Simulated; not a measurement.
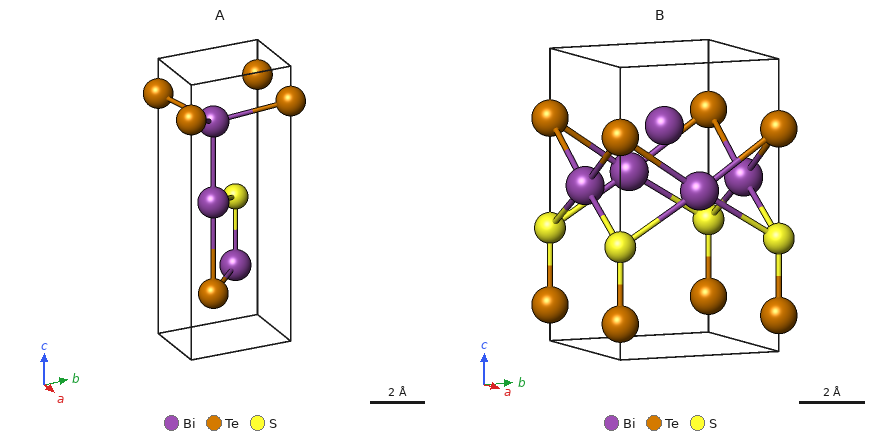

Two structures of Bi3Te2S, each relaxed to rest (conventional cells in solid outline, small ones repeated, not to one scale). Method: DFT PBE, scalar-relativistic, plane waves, PAW, without spin polarisation.

What are A and B?

Answer. A: 6 atoms a cell on a primitive hexagonal lattice, P3m1. B: 6 atoms a cell on a primitive tetragonal lattice, P4mm.

Which of the two does the method prefer?

Answer. A is lower, by 118 meV/atom at this level of theory (energies at zero smearing). Volumes: A 41.2, B 43.7 Å³/atom.

One or both may be structure types tried for this composition rather than known phases.

Run times: of two timed runs behind this (PBE cell relaxation), the shorter took 6.2 min of wall time and the longer 11 min, on one thread of Arm Neoverse V1. Shared hosts; development build.
